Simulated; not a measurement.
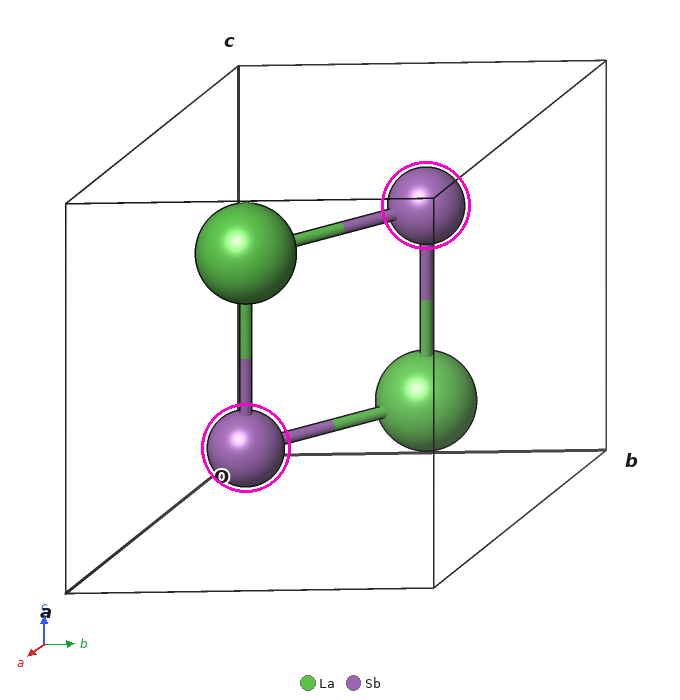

One unit cell; the ringed atoms, with their copies on corners, edges and faces, form one crystallographic orbit. Crystal: LaSb, coordinates from a relaxation at fixed volume with DFT PBEsol, scalar-relativistic, plane waves, PAW; the starting structure was generated, so it need not be a known form of this composition. All values are computed from the atomic coordinates in the standard setting (tolerance 0.002 Å).

a = 5.441 Å, b = 5.441 Å, c = 6.357 Å, α = 90.00°, β = 90.00°, γ = 120.00°; space group P6₃/mmc, No. 194.

### Which Wyckoff position do the ringed atoms fill?

Sb on 2d, site symmetry -6m2: 24 operations a cell over 12 that keep the site give 2 atoms, with 0 free parameters.

### List their coordinates.

(2/3, 1/3, 1/4); (1/3, 2/3, 3/4).

Cost: the PBEsol fixed-volume relaxation behind this (4 atoms in its input) needed 5.1 s of wall time on 4 threads (processor not recorded). The program was a development build.
